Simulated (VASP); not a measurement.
## Geometry relaxation, with input and output: GeSi (part 4 of 4)

The same run, continued: GeSi (P4₃22, 16 atoms in the cell); Kohn-Sham DFT of a periodic cell, PBE, VASP PAW PBE potentials, recommended, no spin polarisation (VASP 6.6.1); cutoff 400 eV, 6×6×6 k-mesh, Gaussian smearing of 0.01 eV. 

Geometry of the input (Å; fractional positions):
```
0.0000  5.5650  5.5650
5.5650  0.0000  5.5650
5.5650  5.5650  0.0000
Si 0.0000  0.0000  0.0000
Si 0.0000  0.5000  0.5000
Si 0.1250  0.6250  0.1250
Si 0.1250  0.6250  0.6250
Si 0.5000  0.0000  -0.0000
Si 0.5000  0.5000  0.5000
Si 0.6250  0.1250  0.1250
Si 0.6250  0.1250  0.6250
Ge 0.0000  -0.0000  0.5000
Ge 0.0000  0.5000  -0.0000
Ge 0.1250  0.1250  0.1250
Ge 0.1250  0.1250  0.6250
Ge 0.5000  0.0000  0.5000
Ge 0.5000  0.5000  -0.0000
Ge 0.6250  0.6250  0.1250
Ge 0.6250  0.6250  0.6250
```

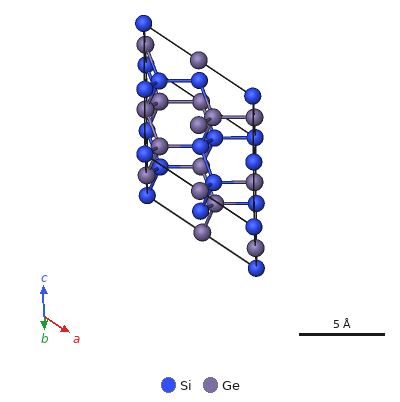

Figure 1. The geometry at step 2 of the log (ball-and-stick view of the reduced cell, seen at an oblique angle).

### Trajectory as extended XYZ (Å, eV, eV/Å), 5 frames, from step=0 to step=4
```
16
Lattice="0.0000 5.5650 5.5650 5.5650 0.0000 5.5650 5.5650 5.5650 0.0000" Properties=species:S:1:pos:R:3:forces:R:3 step=0 energy=-79.07991
Si    0.0000    0.0000    0.0000    0.0000   0.0000  -0.5113
Si    5.5650    2.7825    2.7825    0.0000   0.0000   0.5113
Si    4.1738    1.3913    4.1738    0.5113   0.0000   0.0000
Si    6.9562    4.1738    4.1738   -0.5113   0.0000   0.0000
Si    0.0000    2.7825    2.7825    0.0000   0.0000   0.5113
Si    5.5650    5.5650    5.5650    0.0000   0.0000  -0.5113
Si    1.3913    4.1738    4.1738   -0.5113   0.0000   0.0000
Si    4.1738    6.9562    4.1738    0.5113   0.0000   0.0000
Ge    2.7825    2.7825    0.0000    0.0000   0.0000  -0.5672
Ge    2.7825    0.0000    2.7825    0.0000   0.0000   0.5672
Ge    1.3913    1.3913    1.3913   -0.5672   0.0000   0.0000
Ge    4.1738    4.1738    1.3913    0.5672   0.0000   0.0000
Ge    2.7825    5.5650    2.7825    0.0000   0.0000   0.5672
Ge    2.7825    2.7825    5.5650    0.0000   0.0000  -0.5672
Ge    4.1738    4.1738    6.9562    0.5672   0.0000   0.0000
Ge    6.9562    6.9562    6.9562   -0.5672   0.0000   0.0000
16
Lattice="0.0000 5.6142 5.6139 5.6139 0.0000 5.6139 5.6139 5.6142 0.0000" Properties=species:S:1:pos:R:3:forces:R:3 step=1 energy=-79.23432
Si    5.6139    5.6142   11.2029    0.0000   0.0000  -0.1409
Si    5.6139    2.8071    2.8318    0.0000   0.0000   0.1409
Si    4.2353    1.4035    4.2104    0.1409   0.0000   0.0000
Si    6.9925    4.2106    4.2104   -0.1409   0.0000   0.0000
Si    5.6139    8.4213    2.8318    0.0000   0.0000   0.1409
Si    5.6139    5.6142    5.5890    0.0000   0.0000  -0.1409
Si    1.3786    4.2106    4.2104   -0.1409   0.0000   0.0000
Si    4.2353    7.0177    4.2104    0.1409   0.0000   0.0000
Ge    8.4209    8.4213   11.2002    0.0000   0.0000  -0.1147
Ge    8.4209    5.6142    2.8346    0.0000   0.0000   0.1147
Ge    1.3759    1.4035    1.4035   -0.1147   0.0000   0.0000
Ge    4.2380    4.2106    1.4035    0.1147   0.0000   0.0000
Ge    2.8070    5.6142    2.8346    0.0000   0.0000   0.1147
Ge    2.8070    2.8071    5.5863    0.0000   0.0000  -0.1147
Ge    4.2380    4.2106    7.0174    0.1147   0.0000   0.0000
Ge    6.9898    7.0177    7.0174   -0.1147   0.0000   0.0000
16
Lattice="0.0000 5.6162 5.6159 5.6159 0.0000 5.6159 5.6159 5.6162 0.0000" Properties=species:S:1:pos:R:3:forces:R:3 step=2 energy=-79.23458
Si    5.6159    5.6162   11.2060    0.0000   0.0000  -0.1261
Si    5.6159    2.8081    2.8339    0.0000   0.0000   0.1261
Si    4.2379    1.4041    4.2119    0.1261   0.0000   0.0000
Si    6.9940    4.2122    4.2119   -0.1261   0.0000   0.0000
Si    5.6159    8.4243    2.8339    0.0000   0.0000   0.1261
Si    5.6159    5.6162    5.5900    0.0000   0.0000  -0.1261
Si    1.3781    4.2122    4.2119   -0.1261   0.0000   0.0000
Si    4.2379    7.0203    4.2119    0.1261   0.0000   0.0000
Ge    8.4239    8.4243   11.2031    0.0000   0.0000  -0.0972
Ge    8.4239    5.6162    2.8367    0.0000   0.0000   0.0972
Ge    1.3752    1.4041    1.4040   -0.0972   0.0000   0.0000
Ge    4.2407    4.2122    1.4040    0.0972   0.0000   0.0000
Ge    2.8080    5.6162    2.8367    0.0000   0.0000   0.0972
Ge    2.8080    2.8081    5.5872    0.0000   0.0000  -0.0972
Ge    4.2407    4.2122    7.0199    0.0972   0.0000   0.0000
Ge    6.9912    7.0203    7.0199   -0.0972   0.0000   0.0000
16
Lattice="0.0000 5.5920 5.5929 5.5929 0.0000 5.5929 5.5929 5.5920 0.0000" Properties=species:S:1:pos:R:3:forces:R:3 step=3 energy=-79.25063
Si    5.5929    5.5920   11.1510    0.0000   0.0000   0.0134
Si    5.5929    2.7960    2.8313    0.0000   0.0000  -0.0134
Si    4.2295    1.3980    4.1947   -0.0134   0.0000   0.0000
Si    6.9563    4.1940    4.1947    0.0134   0.0000   0.0000
Si    5.5929    8.3880    2.8313    0.0000   0.0000  -0.0134
Si    5.5929    5.5920    5.5581    0.0000   0.0000   0.0134
Si    1.3634    4.1940    4.1947    0.0134   0.0000   0.0000
Si    4.2295    6.9900    4.1947   -0.0134   0.0000   0.0000
Ge    8.3894    8.3880   11.1492    0.0000   0.0000   0.0152
Ge    8.3894    5.5920    2.8330    0.0000   0.0000  -0.0152
Ge    1.3617    1.3980    1.3982    0.0152   0.0000   0.0000
Ge    4.2312    4.1940    1.3982   -0.0152   0.0000   0.0000
Ge    2.7965    5.5920    2.8330    0.0000   0.0000  -0.0152
Ge    2.7965    2.7960    5.5563    0.0000   0.0000   0.0152
Ge    4.2312    4.1940    6.9911   -0.0152   0.0000   0.0000
Ge    6.9546    6.9900    6.9911    0.0152   0.0000   0.0000
16
Lattice="0.0000 5.5949 5.5956 5.5956 0.0000 5.5956 5.5956 5.5949 0.0000" Properties=species:S:1:pos:R:3:forces:R:3 step=4 energy=-79.25096
Si    5.5956    5.5949   11.1575    0.0000   0.0000  -0.0039
Si    5.5956    2.7975    2.8316    0.0000   0.0000   0.0039
Si    4.2305    1.3987    4.1967    0.0039   0.0000   0.0000
Si    6.9608    4.1962    4.1967   -0.0039   0.0000   0.0000
Si    5.5956    8.3924    2.8316    0.0000   0.0000   0.0039
Si    5.5956    5.5949    5.5619    0.0000   0.0000  -0.0039
Si    1.3651    4.1962    4.1967   -0.0039   0.0000   0.0000
Si    4.2305    6.9936    4.1967    0.0039   0.0000   0.0000
Ge    8.3935    8.3924   11.1557    0.0000   0.0000   0.0009
Ge    8.3935    5.5949    2.8335    0.0000   0.0000  -0.0009
Ge    1.3633    1.3987    1.3989    0.0009   0.0000   0.0000
Ge    4.2324    4.1962    1.3989   -0.0009   0.0000   0.0000
Ge    2.7978    5.5949    2.8335    0.0000   0.0000  -0.0009
Ge    2.7978    2.7975    5.5600    0.0000   0.0000   0.0009
Ge    4.2324    4.1962    6.9946   -0.0009   0.0000   0.0000
Ge    6.9589    6.9936    6.9946    0.0009   0.0000   0.0000
```

### Key numbers

```tsv
quantity	value
outcome	converged
space group (tolerance 0.01 Å)	P4₃22 (95)
electrons treated	144
free energy	−79.2510 eV
Fermi energy	5.255 eV
gap on the k-point mesh	0.43 eV
pressure	0.03 GPa
final volume	350.37 Å³
largest force (length of the vector) at the end	0.004 eV/Å
final cell	a = 7.913 Å, b = 7.913 Å, c = 7.913 Å, α = 60.00°, β = 60.00°, γ = 60.00°
hardware	1 thread of Intel Xeon @ 2.90GHz (Ice Lake), 64 GiB of memory available, shared host
wall time	70 min
peak memory	0.68 GiB
```
